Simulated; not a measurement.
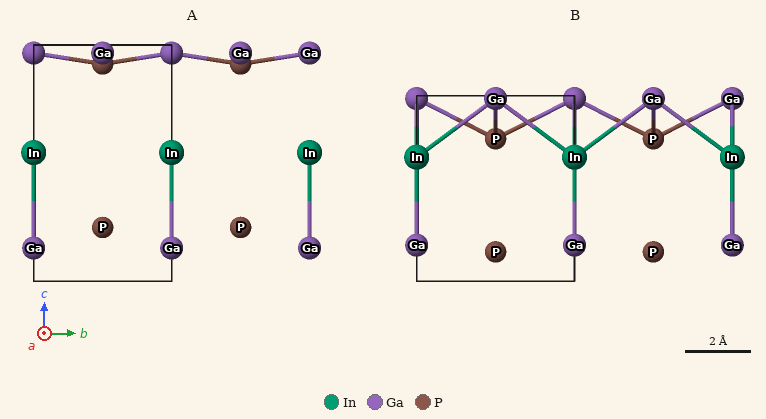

Two geometries of a crystal of InGa₃P₂ (a generated structure, set up in P4mm) (coarse preliminary run), drawn at one scale. One is the start of a relaxation, the other its converged end. A ball-and-stick model of the cell of the calculation, repeated 1 × 2 × 1 with one cell outlined, seen along the a axis.

Theory: DFT PBE, scalar-relativistic, plane waves, PAW. Set-up: plane-wave cutoff 420 eV; k-point mesh 4 × 4 × 4; occupations gaussian; smearing width 0.1 eV; no spin polarisation; cell and atoms relaxed; force threshold 0.04 eV/Å; at most 70 steps.

Which geometry has the lower energy?

Structure B is the relaxed one. After 11 accepted moves (13 points after the start) the energy has fallen by 638 meV per atom. The largest force component goes from 2.5 to 0.0085 eV/Å. The pressure goes from 16.82 to 0.11 GPa. At 2 points the geometry stayed and the basis and grid were re-selected for the new cell (energy shift of 5.6 meV per atom at most each time). A P atom moves most relative to the cell: 0.86 Å along −c. By element the largest moves are P 0.86 Å, In 0.71 Å, Ga 0.31 Å. Cell: a = b 4.256 → 4.870 Å (+14.4 %), c 7.293 → 5.721 Å (−21.6 %). Volume +2.7 %. Among the contacts that change: Ga–In 4.347 → 3.006 Å, Ga–In 3.736 → 3.033 Å, Ga–P 2.155 → 2.733 Å, Ga–P 2.860 → 2.628 Å. New near contacts form, among them: Ga–In (4.35 → 3.01 Å). Bond angles that change, for instance: P–Ga–P 96.2° → 135.8°, Ga–P–Ga 96.2° → 135.8°, P–Ga–P 162.0° → 126.0°. The space group stays P4mm (No. 99).

Limits of the set-up: without a dispersion correction the spacing of layers or molecules that only dispersion holds together is unreliable.

Run time: the PBE cell relaxation behind this (6 atoms in its input) took 2.6 min of wall time on one thread of Arm Neoverse V2, with a peak memory of 0.39 GiB. Launch command: `dft run input.yaml --threads 1 --pin off --max-ram 2560MiB --backend cpu --events-out ev --progress --plain --runs-dir out`. The host was shared, so the time is rough. The program was a development build.
